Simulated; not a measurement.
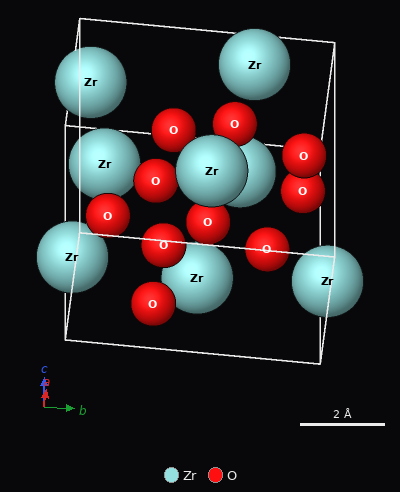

*The input geometry (spheres-only view of the cell of the calculation, seen at an oblique angle). An atom can appear more than once, as a periodic image.*

## Geometry relaxation, with input and output: ZrO$_{2}$ (part 1 of 4)

ZrO$_{2}$ (disordered cell, 15 atoms in the cell), computed with DFT PBEsol, scalar-relativistic, plane waves, PAW, no spin polarisation.

It belongs to a series of runs on one base structure; here: atoms packed at random at 1.25 times the crystal's volume.

**The input**
```yaml
crystal:
  lattice:
    - [5.938337, 0.567028, 0.060382]
    - [0.567028, 6.183069, -0.482789]
    - [0.060382, -0.482789, 5.615476]
  atoms:
    - { symbol: Zr, position: [0.5992167126, 0.0658071999, 0.9095545371] }
    - { symbol: Zr, position: [0.0163637291, 0.6843660986, 0.8541413729] }
    - { symbol: Zr, position: [0.0103268752, 0.5170534381, 0.3424977918] }
    - { symbol: Zr, position: [0.1824624519, 0.0181026888, 0.2972736577] }
    - { symbol: Zr, position: [0.0517250534, 0.1509231915, 0.8116118765] }
    - { symbol: O, position: [0.2860044915, 0.3401336461, 0.6381039851] }
    - { symbol: O, position: [0.2884093184, 0.3289996658, 0.0618635558] }
    - { symbol: O, position: [0.4709230587, 0.53395171, 0.3747948346] }
    - { symbol: O, position: [0.9025944143, 0.8860666756, 0.5092550134] }
    - { symbol: O, position: [0.7750314119, 0.3417858962, 0.093040607] }
    - { symbol: O, position: [0.5500288067, 0.1366491868, 0.3201163206] }
    - { symbol: O, position: [0.7513328321, 0.3828953326, 0.6461616566] }
    - { symbol: O, position: [0.4362760189, 0.6403109025, 0.8614341792] }
    - { symbol: O, position: [0.7141596292, 0.7523622238, 0.1504188568] }
    - { symbol: O, position: [0.4271381873, 0.9080534929, 0.5830526202] }
  symmetry: { detect: false }
basis:
  ecutwfc: 420
kpoints:
  mp_grid: { grid: [2, 2, 2], shift: [0.5, 0.5, 0.5] }
hamiltonian:
  xc: pbesol
scf:
  occupations: { method: gaussian, width: 0.1 }
  lower_state_search: "off"
output:
  forces: true
  stress: true
  eigenvalues: true
relax:
  adjacent_minimum: "off"
  f_tol: 0.04
  max_steps: 70
  cell: { stress_tol: 0.3 }
```

Launched with:
```bash
dft run input.yaml --threads 2 --pin off --max-ram 5120MiB --backend cpu --events-out ev --progress --plain --runs-dir out
```

**Log**
```
Engine: dft, x86_64-unknown-linux-gnu
Pseudopotentials: kind: paw
Pseudopotential: Zr, paw, valence charge 12, recommended cutoff 420 eV (normal), Zr.paw
Pseudopotential: O, paw, valence charge 6, recommended cutoff 420 eV (normal), O.paw
Functional definition: PBEsol
  exchange = pbesol_x
  correlation = pbesol_c
Crystal: 15 atoms, lattice volume = 202.939 Å³
Basis set: ecut = 420 eV, 3963 PW (Γ), exchange–correlation on 80×90×80 points (8 copies of the dense FFT grid, shifted against one another)
Bands: 75, of which v1, the nominal top of the filled ones, is band 60 counted from 1 (59 counted from 0)
Symmetry: 1 space group operations
k-points: 4 of 8 (time reversal used)
Non-local potential: Zr, projectors of the file, l = 0: 3, l = 1: 2, l = 2: 2, l = 3: 2
Non-local potential: O, projectors of the file, l = 0: 2, l = 1: 2, l = 2: 1
PAW form: soft (Blöchl's): semilocal exchange-correlation on the pseudo side does not see the compensation charge
PAW frozen core: Zr, regenerated for the run's functional, and the local potential with it (the file was generated under x = pbe(κ = 0.804, μ = 0.2195149727645171), c = pbe(β = 0.06672455060314922))
PAW frozen core: O, regenerated for the run's functional, and the local potential with it (the file was generated under x = pbe(κ = 0.804, μ = 0.2195149727645171), c = pbe(β = 0.06672455060314922))
PAW one-centre angular grid: Zr, 590 points (default); XC on 64 Gauss nodes
PAW one-centre angular grid: O, 110 points (default); XC on 64 Gauss nodes
Initial density: superposition of atomic densities (neutral atoms: chi_scale 0, normalization atom), corrected by the library's trained network
Initial wavefunctions: pseudopotential atomic-orbital guess
Functional: x = pbesol(κ = 0.804, μ = 0.12345679012345678), c = pbesol(β = 0.046)
SCF iter   1: F=—  HF=-26240.494402 eV  |F-HF|=—  |Δ(HF+E_count)|=         —  Δρ=2.97e-2  dr2=2.88e0  ethr=1.77e-3  ⟨swp⟩=4.0  Hψ=1140  notcnv=0
preconditioner: auto → Kerker (q_TF=auto, 2.500 Å⁻¹)  [metal: Δε(μ)=0.078 eV  Ē_g=7.914 eV  σ=0.100 eV  W_gap=0.41  n_scr=50 (ndim 8)  ℏωp=23.3 eV  f_vac=0.002  D(μ)=12.49/eV (n_scr^D=122)]
SCF iter   2: F=—  HF=-26240.290220 eV  |F-HF|=—  |Δ(HF+E_count)|=   2.04e-1  Δρ=1.16e-2  dr2=4.89e-1  ethr=1.77e-3  ⟨swp⟩=2.0  Hψ=358  notcnv=0
SCF iter   3: F=—  HF=-26240.250972 eV  |F-HF|=—  |Δ(HF+E_count)|=   3.92e-2  Δρ=2.47e-3  dr2=1.74e-2  ethr=4.08e-4  ⟨swp⟩=1.5  Hψ=335  notcnv=0  defer=19
SCF iter   4: F=—  HF=-26240.249665 eV  |F-HF|=—  |Δ(HF+E_count)|=   1.31e-3  Δρ=1.20e-3  dr2=1.96e-3  ethr=1.45e-5  ⟨swp⟩=2.2  Hψ=329  notcnv=0  defer=19
SCF iter   5: F=—  HF=-26240.249501 eV  |F-HF|=—  |Δ(HF+E_count)|=   1.63e-4  Δρ=4.73e-4  dr2=4.08e-4  ethr=1.63e-6  ⟨swp⟩=1.8  Hψ=369  notcnv=0  defer=19
SCF iter   6: F=—  HF=-26240.249481 eV  |F-HF|=—  |Δ(HF+E_count)|=   2.06e-5  Δρ=1.29e-4  dr2=4.31e-5  ethr=3.40e-7  ⟨swp⟩=1.0  Hψ=274  notcnv=0  defer=19
SCF iter   7: F=—  HF=-26240.249264 eV  |F-HF|=—  |Δ(HF+E_count)|=   2.17e-4  Δρ=5.29e-5  dr2=6.29e-6  ethr=3.59e-8  ⟨swp⟩=1.2  Hψ=332  notcnv=0  defer=26
SCF iter   8: F=—  HF=-26240.249264 eV  |F-HF|=—  |Δ(HF+E_count)|=   3.69e-7  Δρ=2.91e-5  dr2=1.39e-6  ethr=5.24e-9  ⟨swp⟩=2.5  Hψ=422  notcnv=0  defer=26
SCF iter   9: F=—  HF=-26240.249264 eV  |F-HF|=—  |Δ(HF+E_count)|=   1.13e-7  Δρ=1.12e-5  dr2=1.92e-7  ethr=1.16e-9  ⟨swp⟩=2.2  Hψ=401  notcnv=0  defer=26
SCF iter  10: F=-26240.249264 eV  HF=-26240.249264 eV  |F-HF|=2.04e-8  |Δ(HF+E_count)|=   1.90e-8  Δρ=4.49e-6  dr2=3.50e-8  ethr=8.33e-11  ⟨swp⟩=10.5  Hψ=1082  notcnv=0
SCF 1 converged in 10 iterations: F = -26240.249264 eV  dr2 = 3.50e-8
  greatest PAW one-centre occupation: 0.996 electrons in one spin orbital (limit 2), on the Zr atom at site 1 (counted from 0), in its partial waves of l = 0
relax step   1: F+E_penalty+E_count = -26240.24926364 eV  Δ(F+E_penalty+E_count) = +0.000e0 eV  max|allowed force component| = 4.588e0 eV/Å  Δτ_max = 0.0000 Å  P = -23.650 GPa  Ω = 202.939 Å³  (10 SCF iters, dr2 threshold 1.00e-7 eV, accepted)
Crystal: 15 atoms, lattice volume = 187.212 Å³
Basis set: ecut = 420 eV, 3663 PW (Γ), exchange–correlation on 80×90×80 points (8 copies of the dense FFT grid, shifted against one another)
Initial density: handed on by an earlier stage of this run
Initial wavefunctions: those handed on with the density
SCF iter   1: F=—  HF=-26251.351759 eV  |F-HF|=—  |Δ(HF+E_count)|=         —  Δρ=7.24e-2  dr2=1.72e1  ethr=3.10e-3  ⟨swp⟩=8.5  Hψ=1217  notcnv=0  defer=1
preconditioner: auto → Resta (q_TF=auto, 2.533 Å⁻¹)  ε∞=4.7  [insulator: Δε(μ)=0.172 eV  Ē_g=14.761 eV  σ=0.100 eV  W_gap=0.77  n_scr=48 (ndim 8)  ℏωp=28.5 eV  f_vac=0.000  D(μ)=4.92/eV (n_scr^D=28)  ε∞_Penn≈4.7]
SCF iter   2: F=—  HF=-26249.959032 eV  |F-HF|=—  |Δ(HF+E_count)|=    1.39e0  Δρ=2.04e-2  dr2=7.67e-1  ethr=3.10e-3  ⟨swp⟩=3.0  Hψ=496  notcnv=0  defer=32
preconditioner: auto → Kerker (q_TF=auto, 2.533 Å⁻¹)  [metal: Δε(μ)=0.088 eV  Ē_g=14.603 eV  σ=0.100 eV  W_gap=0.40  n_scr=48 (ndim 8)  ℏωp=28.5 eV  f_vac=0.000  D(μ)=9.86/eV (n_scr^D=88)]
SCF iter   3: F=—  HF=-26249.855285 eV  |F-HF|=—  |Δ(HF+E_count)|=   1.04e-1  Δρ=8.29e-3  dr2=1.05e-1  ethr=6.39e-4  ⟨swp⟩=2.0  Hψ=282  notcnv=0  defer=32
SCF iter   4: F=—  HF=-26249.839629 eV  |F-HF|=—  |Δ(HF+E_count)|=   1.57e-2  Δρ=3.33e-3  dr2=2.09e-2  ethr=8.72e-5  ⟨swp⟩=2.8  Hψ=397  notcnv=0  defer=32
SCF iter   5: F=—  HF=-26249.836078 eV  |F-HF|=—  |Δ(HF+E_count)|=   3.55e-3  Δρ=9.51e-4  dr2=3.27e-3  ethr=1.75e-5  ⟨swp⟩=2.5  Hψ=404  notcnv=0  defer=32
SCF iter   6: F=—  HF=-26249.835489 eV  |F-HF|=—  |Δ(HF+E_count)|=   5.90e-4  Δρ=4.48e-4  dr2=5.60e-4  ethr=2.72e-6  ⟨swp⟩=2.8  Hψ=479  notcnv=0  defer=32
SCF iter   7: F=—  HF=-26249.835226 eV  |F-HF|=—  |Δ(HF+E_count)|=   2.62e-4  Δρ=3.46e-4  dr2=1.21e-4  ethr=4.67e-7  ⟨swp⟩=2.5  Hψ=425  notcnv=0  defer=32
SCF iter   8: F=—  HF=-26249.835216 eV  |F-HF|=—  |Δ(HF+E_count)|=   1.08e-5  Δρ=1.67e-4  dr2=3.93e-5  ethr=1.01e-7  ⟨swp⟩=2.0  Hψ=302  notcnv=0  defer=32
SCF iter   9: F=—  HF=-26249.835213 eV  |F-HF|=—  |Δ(HF+E_count)|=   2.39e-6  Δρ=3.55e-5  dr2=4.57e-6  ethr=3.27e-8  ⟨swp⟩=1.0  Hψ=268  notcnv=0  defer=32
SCF iter  10: F=-26249.835213 eV  HF=-26249.835213 eV  |F-HF|=1.43e-7  |Δ(HF+E_count)|=   2.10e-7  Δρ=1.18e-5  dr2=3.56e-7  ethr=1.25e-9  ⟨swp⟩=12.0  Hψ=1365  notcnv=0
SCF 2 converged in 10 iterations: F = -26249.835213 eV  dr2 = 3.56e-7
  greatest PAW one-centre occupation: 0.996 electrons in one spin orbital (limit 2), on the Zr atom at site 4 (counted from 0), in its partial waves of l = 0
relax step   2: F+E_penalty+E_count = -26249.83521284 eV  Δ(F+E_penalty+E_count) = -9.586e0 eV  max|allowed force component| = 4.090e0 eV/Å  Δτ_max = 0.1785 Å  P = -12.569 GPa  Ω = 187.212 Å³  energy of the carried Pulay correction = +6.602e-2 eV  (10 SCF iters, dr2 threshold 1.50e-6 eV, accepted)
[... from here on the SCF iterations and repeated set-up lines of each step are left out, up to the last step ...]
SCF 3 converged in 10 iterations: F = -26255.390309 eV  dr2 = 4.62e-7
relax step   3: F+E_penalty+E_count = -26255.39030908 eV  Δ(F+E_penalty+E_count) = -5.555e0 eV  max|allowed force component| = 3.423e0 eV/Å  Δτ_max = 0.1958 Å  P = +2.160 GPa  Ω = 179.430 Å³  energy of the carried Pulay correction = +1.007e-1 eV  (10 SCF iters, dr2 threshold 1.50e-6 eV, accepted)
SCF 4 converged in 13 iterations: F = -26259.489522 eV  dr2 = 3.19e-7
relax step   4: F+E_penalty+E_count = -26259.48952188 eV  Δ(F+E_penalty+E_count) = -4.099e0 eV  max|allowed force component| = 3.082e0 eV/Å  Δτ_max = 0.1956 Å  P = +6.328 GPa  Ω = 181.392 Å³  energy of the carried Pulay correction = +9.183e-2 eV  (13 SCF iters, dr2 threshold 1.50e-6 eV, accepted)
SCF 5 converged in 10 iterations: F = -26263.080094 eV  dr2 = 5.39e-7
relax step   5: F+E_penalty+E_count = -26263.08009422 eV  Δ(F+E_penalty+E_count) = -3.591e0 eV  max|allowed force component| = 4.115e0 eV/Å  Δτ_max = 0.1975 Å  P = +3.174 GPa  Ω = 185.312 Å³  energy of the carried Pulay correction = +7.436e-2 eV  (10 SCF iters, dr2 threshold 1.50e-6 eV, accepted)
SCF 6 converged in 9 iterations: F = -26266.028919 eV  dr2 = 1.32e-6
relax step   6: F+E_penalty+E_count = -26266.02891879 eV  Δ(F+E_penalty+E_count) = -2.949e0 eV  max|allowed force component| = 2.271e0 eV/Å  Δτ_max = 0.1954 Å  P = +5.072 GPa  Ω = 187.383 Å³  energy of the carried Pulay correction = +6.527e-2 eV  (9 SCF iters, dr2 threshold 1.50e-6 eV, accepted)
SCF 7 converged in 9 iterations: F = -26267.855545 eV  dr2 = 2.74e-7
relax step   7: F+E_penalty+E_count = -26267.85554451 eV  Δ(F+E_penalty+E_count) = -1.827e0 eV  max|allowed force component| = 1.722e0 eV/Å  Δτ_max = 0.2000 Å  P = +4.112 GPa  Ω = 190.022 Å³  energy of the carried Pulay correction = +5.384e-2 eV  (9 SCF iters, dr2 threshold 1.50e-6 eV, accepted)
SCF 8 converged in 9 iterations: F = -26269.404374 eV  dr2 = 2.16e-7
relax step   8: F+E_penalty+E_count = -26269.40437404 eV  Δ(F+E_penalty+E_count) = -1.549e0 eV  max|allowed force component| = 9.076e-1 eV/Å  Δτ_max = 0.2000 Å  P = +2.485 GPa  Ω = 190.440 Å³  energy of the carried Pulay correction = +5.204e-2 eV  (9 SCF iters, dr2 threshold 1.50e-6 eV, accepted)
SCF 9 converged in 9 iterations: F = -26270.264187 eV  dr2 = 2.32e-7
relax step   9: F+E_penalty+E_count = -26270.26418666 eV  Δ(F+E_penalty+E_count) = -8.598e-1 eV  max|allowed force component| = 8.591e-1 eV/Å  Δτ_max = 0.1951 Å  P = +0.586 GPa  Ω = 191.907 Å³  energy of the carried Pulay correction = +4.576e-2 eV  (9 SCF iters, dr2 threshold 1.50e-6 eV, accepted)
SCF 10 converged in 8 iterations: F = -26270.798640 eV  dr2 = 1.43e-6
relax step  10: F+E_penalty+E_count = -26270.79864025 eV  Δ(F+E_penalty+E_count) = -5.345e-1 eV  max|allowed force component| = 7.046e-1 eV/Å  Δτ_max = 0.2000 Å  P = -0.049 GPa  Ω = 189.442 Å³  energy of the carried Pulay correction = +5.634e-2 eV  (8 SCF iters, dr2 threshold 1.50e-6 eV, accepted)
SCF 11 converged in 8 iterations: F = -26271.401292 eV  dr2 = 9.51e-7
relax step  11: F+E_penalty+E_count = -26271.40129230 eV  Δ(F+E_penalty+E_count) = -6.027e-1 eV  max|allowed force component| = 8.034e-1 eV/Å  Δτ_max = 0.1939 Å  P = -0.270 GPa  Ω = 187.806 Å³  energy of the carried Pulay correction = +6.343e-2 eV  (8 SCF iters, dr2 threshold 1.50e-6 eV, accepted)
SCF 12 converged in 8 iterations: F = -26271.987918 eV  dr2 = 6.82e-7
relax step  12: F+E_penalty+E_count = -26271.98791763 eV  Δ(F+E_penalty+E_count) = -5.866e-1 eV  max|allowed force component| = 6.495e-1 eV/Å  Δτ_max = 0.2000 Å  P = +0.255 GPa  Ω = 185.990 Å³  energy of the carried Pulay correction = +7.138e-2 eV  (8 SCF iters, dr2 threshold 1.50e-6 eV, accepted)
SCF 13 converged in 8 iterations: F = -26272.571356 eV  dr2 = 5.03e-7
relax step  13: F+E_penalty+E_count = -26272.57135603 eV  Δ(F+E_penalty+E_count) = -5.834e-1 eV  max|allowed force component| = 6.258e-1 eV/Å  Δτ_max = 0.1941 Å  P = +0.002 GPa  Ω = 185.444 Å³  energy of the carried Pulay correction = +7.378e-2 eV  (8 SCF iters, dr2 threshold 1.50e-6 eV, accepted)
SCF 14 converged in 8 iterations: F = -26273.082669 eV  dr2 = 9.41e-7
relax step  14: F+E_penalty+E_count = -26273.08266908 eV  Δ(F+E_penalty+E_count) = -5.113e-1 eV  max|allowed force component| = 5.576e-1 eV/Å  Δτ_max = 0.1949 Å  P = -0.127 GPa  Ω = 184.538 Å³  energy of the carried Pulay correction = +7.778e-2 eV  (8 SCF iters, dr2 threshold 1.50e-6 eV, accepted)
SCF 15 converged in 8 iterations: F = -26273.554178 eV  dr2 = 3.62e-7
relax step  15: F+E_penalty+E_count = -26273.55417781 eV  Δ(F+E_penalty+E_count) = -4.715e-1 eV  max|allowed force component| = 4.925e-1 eV/Å  Δτ_max = 0.2000 Å  P = -0.355 GPa  Ω = 182.981 Å³  energy of the carried Pulay correction = +8.470e-2 eV  (8 SCF iters, dr2 threshold 1.50e-6 eV, accepted)
SCF 16 converged in 8 iterations: F = -26274.164455 eV  dr2 = 3.26e-7
relax step  16: F+E_penalty+E_count = -26274.16445530 eV  Δ(F+E_penalty+E_count) = -6.103e-1 eV  max|allowed force component| = 8.408e-1 eV/Å  Δτ_max = 0.1978 Å  P = +0.019 GPa  Ω = 180.699 Å³  energy of the carried Pulay correction = +9.495e-2 eV  (8 SCF iters, dr2 threshold 1.50e-6 eV, accepted)
SCF 17 converged in 8 iterations: F = -26274.816858 eV  dr2 = 3.59e-7
relax step  17: F+E_penalty+E_count = -26274.81685793 eV  Δ(F+E_penalty+E_count) = -6.524e-1 eV  max|allowed force component| = 9.431e-1 eV/Å  Δτ_max = 0.1947 Å  P = +0.023 GPa  Ω = 179.212 Å³  energy of the carried Pulay correction = +1.017e-1 eV  (8 SCF iters, dr2 threshold 1.50e-6 eV, accepted)
SCF 18 converged in 8 iterations: F = -26275.548934 eV  dr2 = 9.50e-7
relax step  18: F+E_penalty+E_count = -26275.54893414 eV  Δ(F+E_penalty+E_count) = -7.321e-1 eV  max|allowed force component| = 1.250e0 eV/Å  Δτ_max = 0.2000 Å  P = +0.241 GPa  Ω = 177.012 Å³  energy of the carried Pulay correction = +1.118e-1 eV  (8 SCF iters, dr2 threshold 1.50e-6 eV, accepted)
SCF 19 converged in 8 iterations: F = -26276.299511 eV  dr2 = 5.48e-7
relax step  19: F+E_penalty+E_count = -26276.29951121 eV  Δ(F+E_penalty+E_count) = -7.506e-1 eV  max|allowed force component| = 1.370e0 eV/Å  Δτ_max = 0.1949 Å  P = -0.049 GPa  Ω = 175.744 Å³  energy of the carried Pulay correction = +1.176e-1 eV  (8 SCF iters, dr2 threshold 1.50e-6 eV, accepted)
SCF 20 converged in 7 iterations: F = -26276.848089 eV  dr2 = 8.40e-7
relax step  20: F+E_penalty+E_count = -26276.84808906 eV  Δ(F+E_penalty+E_count) = -5.486e-1 eV  max|allowed force component| = 1.014e0 eV/Å  Δτ_max = 0.1950 Å  P = +0.014 GPa  Ω = 174.378 Å³  energy of the carried Pulay correction = +1.240e-1 eV  (7 SCF iters, dr2 threshold 1.50e-6 eV, accepted)
SCF 21 converged in 7 iterations: F = -26277.252876 eV  dr2 = 1.22e-6
relax step  21: F+E_penalty+E_count = -26277.25287608 eV  Δ(F+E_penalty+E_count) = -4.048e-1 eV  max|allowed force component| = 2.251e-1 eV/Å  Δτ_max = 0.2000 Å  P = -0.593 GPa  Ω = 172.569 Å³  energy of the carried Pulay correction = +1.325e-1 eV  (7 SCF iters, dr2 threshold 1.50e-6 eV, accepted)
SCF 22 converged in 7 iterations: F = -26277.287885 eV  dr2 = 5.63e-7
relax step  22: F+E_penalty+E_count = -26277.28788456 eV  Δ(F+E_penalty+E_count) = -3.501e-2 eV  max|allowed force component| = 1.988e-1 eV/Å  Δτ_max = 0.0852 Å  P = -1.161 GPa  Ω = 170.987 Å³  energy of the carried Pulay correction = +1.400e-1 eV  (7 SCF iters, dr2 threshold 1.50e-6 eV, accepted)
SCF 23 converged in 8 iterations: F = -26277.430098 eV  dr2 = 1.11e-6
relax step  23: F+E_penalty+E_count = -26277.43009841 eV  Δ(F+E_penalty+E_count) = -1.422e-1 eV  max|allowed force component| = 4.291e-1 eV/Å  Δτ_max = 0.1746 Å  P = +0.603 GPa  Ω = 165.443 Å³  energy of the carried Pulay correction = +1.667e-1 eV  (8 SCF iters, dr2 threshold 1.50e-6 eV, accepted)
SCF 24 converged in 8 iterations: F = -26277.694031 eV  dr2 = 7.90e-7
relax step  24: F+E_penalty+E_count = -26277.69403073 eV  Δ(F+E_penalty+E_count) = -2.639e-1 eV  max|allowed force component| = 3.360e-1 eV/Å  Δτ_max = 0.2000 Å  P = +0.224 GPa  Ω = 162.093 Å³  energy of the carried Pulay correction = +1.833e-1 eV  (8 SCF iters, dr2 threshold 1.50e-6 eV, accepted)
SCF 25 converged in 7 iterations: F = -26277.841075 eV  dr2 = 1.29e-6
relax step  25: F+E_penalty+E_count = -26277.84107535 eV  Δ(F+E_penalty+E_count) = -1.470e-1 eV  max|allowed force component| = 8.458e-2 eV/Å  Δτ_max = 0.2000 Å  P = -0.117 GPa  Ω = 161.168 Å³  energy of the carried Pulay correction = +1.880e-1 eV  (7 SCF iters, dr2 threshold 1.50e-6 eV, accepted)
SCF 26 converged in 7 iterations: F = -26277.849939 eV  dr2 = 9.11e-9
relax step  26: F+E_penalty+E_count = -26277.84993898 eV  Δ(F+E_penalty+E_count) = -8.864e-3 eV  max|allowed force component| = 1.227e-2 eV/Å  Δτ_max = 0.0453 Å  P = +0.113 GPa  Ω = 161.013 Å³  energy of the carried Pulay correction = +1.887e-1 eV  (7 SCF iters, dr2 threshold 4.47e-7 eV, accepted)
SCF 27 converged in 6 iterations: F = -26278.172696 eV  dr2 = 6.03e-10
```

Run time: the PBEsol cell relaxation behind this (15 atoms in its input) took 4.3 min on 2 threads of Intel Xeon at 2.5 GHz (Skylake/Cascade Lake), with a peak memory of 0.51 GiB. The host was shared with other jobs. The program was a development build.
